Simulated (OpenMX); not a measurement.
# A series of single points on CuO

System: CuO (2 atoms in the cell).
Method: Kohn-Sham DFT of a periodic cell, PBE, OpenMX 2013 PBE set, no spin polarisation (OpenMX 3.8.5).

The 7 runs differ only in the geometry, by an even scaling of the cell at fixed fractional positions. The structure was built on a prototype by a generator; it need not be a known phase.

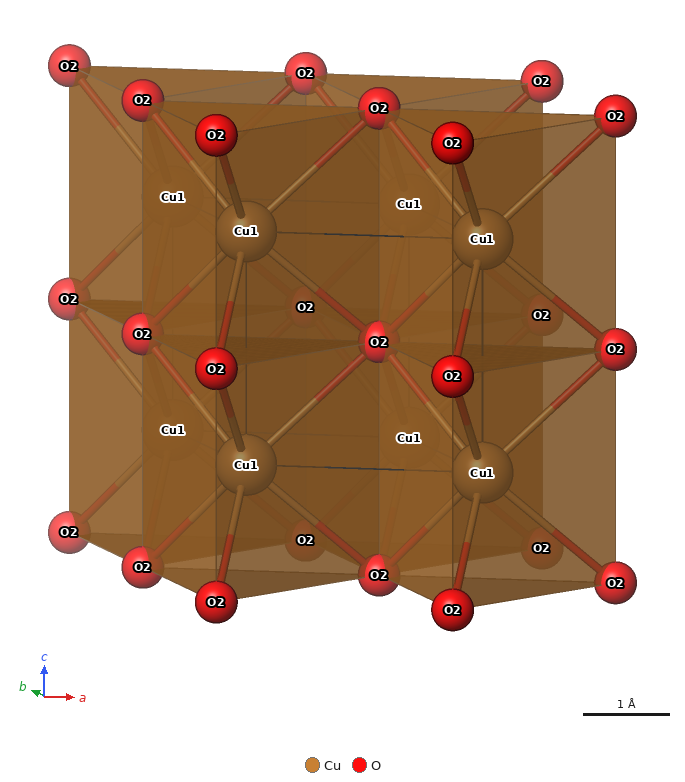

Figure 1. The structure of run 4 (polyhedral view of the cell of the calculation, seen slightly off an axis; polyhedra are completed across the faces of the cell; atoms are numbered from 1 in the order of the input). An atom can appear more than once, as a periodic image.

## Input of run 4
```
System.CurrrentDirectory             ./
System.Name                          CuO
DATA.PATH                            ./DFT_DATA13
level.of.stdout                      1
level.of.fileout                     0
Species.Number                       2
<Definition.of.Atomic.Species
  Cu  Cu6.0H-s2p2d1          Cu_PBE13H
  O   O6.0-s2p2              O_PBE13
Definition.of.Atomic.Species>

Atoms.Number                         2
Atoms.SpeciesAndCoordinates.Unit     FRAC
<Atoms.SpeciesAndCoordinates
    1  Cu    0.0000000000    0.0000000000    0.0000000000   9.500  9.500
    2  O     0.6666666667    0.3333333333    0.5000000000   3.000  3.000
Atoms.SpeciesAndCoordinates>

Atoms.UnitVectors.Unit               Ang
<Atoms.UnitVectors
     2.8363251100    0.0000000000    0.0000000000
    -1.4181625500    2.4563296000    0.0000000000
     0.0000000000    0.0000000000    2.7681127800
Atoms.UnitVectors>

scf.XcType                           GGA-PBE
scf.SpinPolarization                 off
scf.ElectronicTemperature            580.226
scf.energycutoff                     500.0
scf.maxIter                          100
scf.EigenvalueSolver                 band
scf.Kgrid                            11 11 11
scf.Mixing.Type                      rmm-diisk
scf.Init.Mixing.Weight               0.05
scf.Min.Mixing.Weight                0.001
scf.Max.Mixing.Weight                0.3
scf.Mixing.History                   25
scf.Mixing.StartPulay                8
scf.criterion                        1.0e-8
scf.stress.tensor                    on
MD.Type                              nomd
Band.dispersion                      on
Band.Nkpath                          9
<Band.kpath
   15   0.000000  0.000000  0.000000    0.500000  0.000000  0.000000  G M
    9   0.500000  0.000000  0.000000    0.333333  0.333333  0.000000  M K
   17   0.333333  0.333333  0.000000    0.000000  0.000000  0.000000  K G
   13   0.000000  0.000000  0.000000    0.000000  0.000000  0.500000  G A
   15   0.000000  0.000000  0.500000    0.500000  0.000000  0.500000  A L
    9   0.500000  0.000000  0.500000    0.333333  0.333333  0.500000  L H
   17   0.333333  0.333333  0.500000    0.000000  0.000000  0.500000  H A
   13   0.500000  0.000000  0.500000    0.500000  0.000000  0.000000  L M
   13   0.333333  0.333333  0.000000    0.333333  0.333333  0.500000  K H
Band.kpath>
```

Command:
```bash
openmx CuO.dat -nt 1 > CuO.std
```

Run 6 has the same physical settings and fractional positions; its lattice vectors (Å) are:
```
   2.873649    0.000000    0.000000
  -1.436825    2.488653    0.000000
   0.000000    0.000000    2.804539
```

## Results, with one run withheld

```tsv
run	volume per atom (Å³)	free energy per atom, from the lowest run given (meV)
1	9.064	36.02
2	9.257	19.17
3	9.450	7.95
4	9.643	1.70
5	9.836	0.00
6	10.028	?
7	10.221	8.40
```

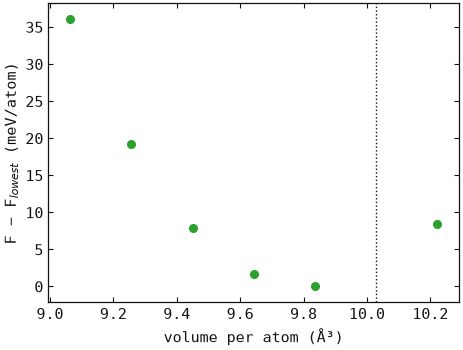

Figure 2. Free energy per atom of the runs given; the dotted line marks run 6.

Fit the runs given and predict run 6.

A cubic polynomial in V^(−2/3) (the Birch–Murnaghan form), fitted to the 6 runs given, misses them by at most 0.02 meV per atom. With x = V^(−2/3) − 0.22191 Å⁻², it reads F = 3.6174 + 1918.6 x + 2.5374e+05 x² + 1.537e+05 x³ (meV per atom). At run 6 it gives 2.36 meV per atom, and the run itself gives 2.42. The fit has its minimum at 9.817 Å³ per atom, where V d²F/dV² gives 174 GPa. Cell shape and fractional positions are held, so this is the stiffness under even scaling; the relaxed bulk modulus wasn't computed.

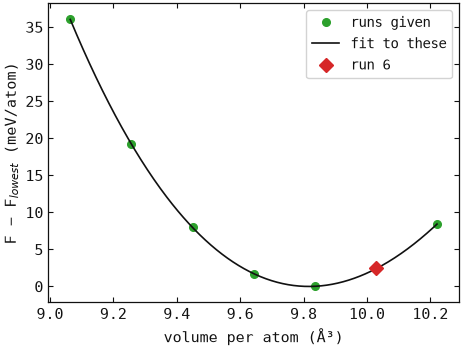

Figure 3. The fit and the withheld run.

## Some lines of the output (run 6)
```
[...]
  Cell_Volume =    135.349382440342 (Bohr^3)
        Total energy (Hartree) at MD = 1
   kloop=0
   kloop=1
   kloop=665
```

Notes: The run has no spin polarisation, so a magnetic state may lie lower. With a small basis of atomic orbitals these values can differ much from converged plane-wave results.

Wall times with 2 atoms in the input: PBE single point (6 runs), 1.7 to 2.3 min each; PBE band structure, 2 min. They ran on one thread of Intel Xeon Platinum 8259CL (Skylake/Cascade Lake). Each time covers all that its run computed. The hosts were shared, so the times are rough.
